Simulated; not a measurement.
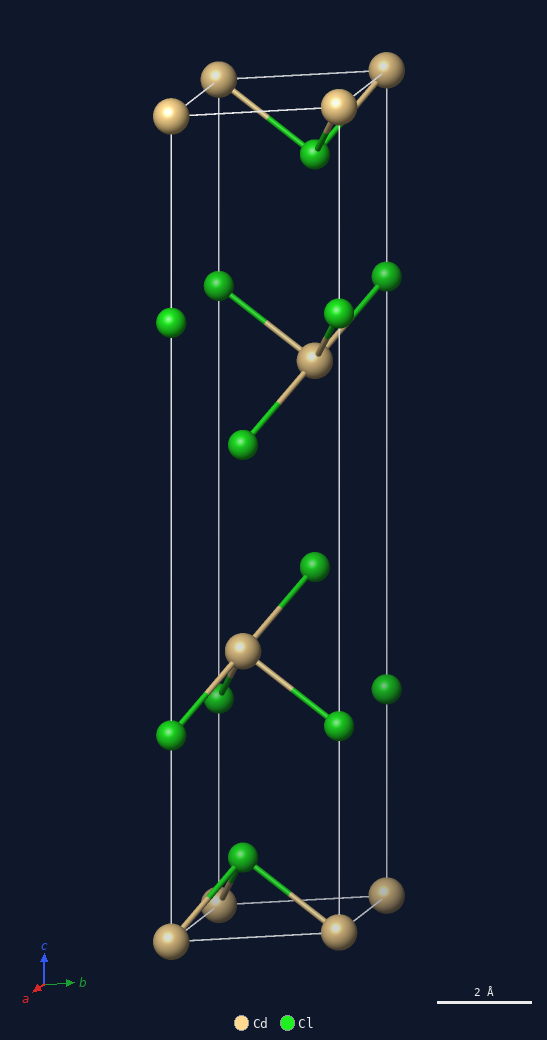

Drawn in the ball-and-stick manner and seen slightly off an axis. Thin lines show the conventional unit cell, with boundary atoms drawn in all their periodic places. Cell: a = 3.70 Å, b = 3.70 Å, c = 18.08 Å, α = 90.00°, β = 90.00°, γ = 120.00°.

Where the cell comes from: a generated cell, made by putting these elements into a known structure type (the compound may or may not exist in this form). No relaxation was applied. A calculation with the program used it as input.

State composition, symmetry and coordination.

Its composition is CdCl$_{2}$. It belongs to space group R-3m (No. 166) and has a rhombohedral (trigonal R) lattice. Structure type: cadmium chloride (CdCl₂) type. There are 9 atoms in the cell: 3 Cd, 6 Cl. Cd bonds to six Cl in an octahedral arrangement at about 2.6 Å. Around each Cl lie three Cd in a trigonal pyramidal arrangement at about 2.6 Å. The contacts within bonding distance build CdCl2 layers parallel to (001).

Method used: unnamed code, DFT, PAW plane waves, PBEsol. It ran with plane waves up to 420 eV, k-points about 0.26 Å⁻¹ apart, cold smearing of 0.072 eV, no spin polarisation.

How large a gap does the method give, if there is one?

An insulator at this level, with a gap of 3.51 eV on the k-mesh.

How charged are the atoms, by the Bader scheme?

Cd +1.08 e; Cl -0.54 e.

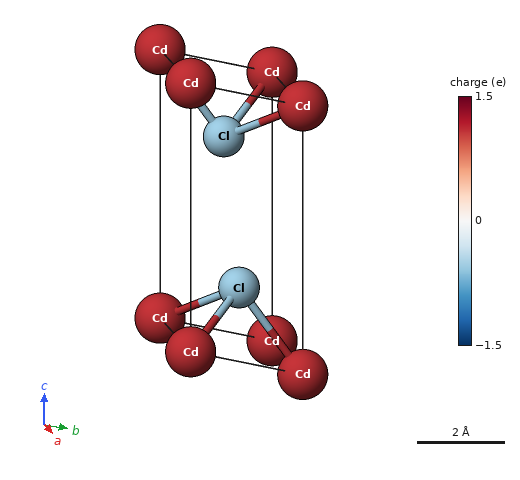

The atoms coloured by those charges. The run's cell of 3 atoms is drawn, so axes and origin can differ from the first picture.

Has the structure come to rest?

No. The largest force is 0.14 eV/Å, on Cl. The pressure is 1.4 GPa. The stress isn't hydrostatic: its largest component is 2.1 GPa in size.

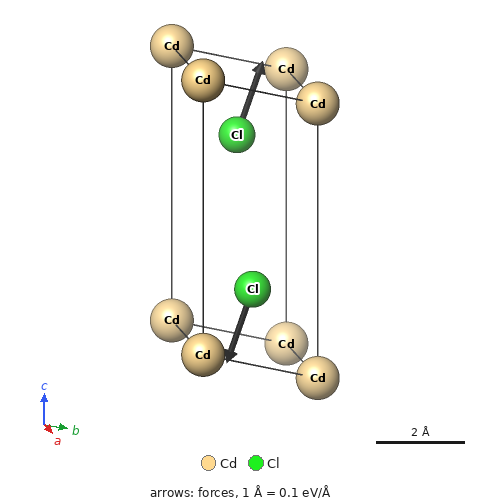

The forces as arrows. The run's cell of 3 atoms is drawn, so axes and origin can differ from the first picture.

Cost: the run behind this (3 atoms in its input) took 18 s (wall time) on one thread (processor not recorded). Command: `dft run input.yaml --threads 1 --pin off --max-ram 2560MiB --backend cpu --events-out ev --progress --plain --runs-dir out`. The program was a development build.
